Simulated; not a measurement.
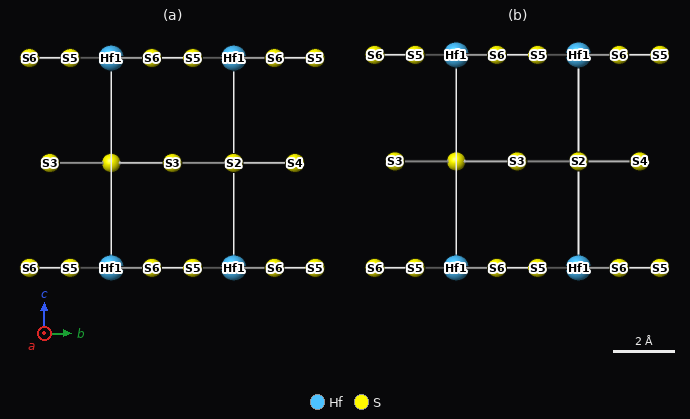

The structure of crystalline HfS₅ (a generated structure, set up in P6/mmm) before (left) and after (right) a relaxation, at one scale.

The picture is a ball-and-stick view of the cell of the calculation, seen along the a axis.

The calculation used an electronic-structure code, DFT PBE, scalar-relativistic, plane waves, PAW.

The input:
```yaml
crystal:
  lattice:
    - [4.6508123972, 0.0, 0.0]
    - [-2.3254061986, 4.0277216842, 0.0]
    - [0.0, 0.0, 6.8974861716]
  atoms:
    - { symbol: Hf, position: [0.0, 0.0, 0.0] }
    - { symbol: S, position: [0.5, 0.0, 0.5] }
    - { symbol: S, position: [0.5, 0.5, 0.5] }
    - { symbol: S, position: [0.0, 0.5, 0.5] }
    - { symbol: S, position: [0.3333333333, 0.6666666667, 0.0] }
    - { symbol: S, position: [0.6666666667, 0.3333333333, 0.0] }
basis:
  ecutwfc: 420
kpoints:
  mp_grid: { grid: [12, 12, 6] }
hamiltonian:
  xc: pbe
scf:
  occupations: { method: gaussian, width: 0.1 }
output:
  forces: true
  stress: true
  eigenvalues: true
  write_density: true
  write_potential: true
  elf: true
  volumetric_format: npy
relax:
  adjacent_minimum: "off"
  f_tol: 0.01
  max_steps: 80
  cell: { stress_tol: 0.05 }
```

Run as
```bash
dft run input.yaml --threads 1 --pin off --max-ram 2560MiB --backend cpu --events-out ev --progress --plain --runs-dir out
```

Q: What changed between the two?

A: No atom moves by more than 0.005 Å relative to the cell. The drawn cell changes as follows: a = b 4.651 → 4.642 Å (−0.2 %), c 6.897 → 7.001 Å (+1.5 %); the volume changes by +1.1 %. Some distances before and after: Hf1–S5 2.685 → 2.680 Å, S2–S3 2.325 → 2.321 Å. The space group stays P6/mmm (No. 191). After 2 accepted moves (3 points after the start) the energy has fallen by 0.6 meV per atom. All forces vanish by symmetry, so only the cell relaxes. Pressure: −0.28 GPa at the start and 0.00 GPa at the end. The SCF was repeated once at an unchanged geometry on a basis and grid sized afresh for the cell, which shifted the energy by less than 0.05 meV per atom at most.

Limits of the set-up: without a dispersion correction the spacing of layers or molecules that only dispersion holds together is unreliable.

Run time: the PBE cell relaxation behind this (6 atoms in its input) needed 2.7 min on one thread of Intel Xeon at 2.5 GHz (Skylake/Cascade Lake), with a peak memory of 0.59 GiB. The host was shared, so the time is rough. The program was a development build.
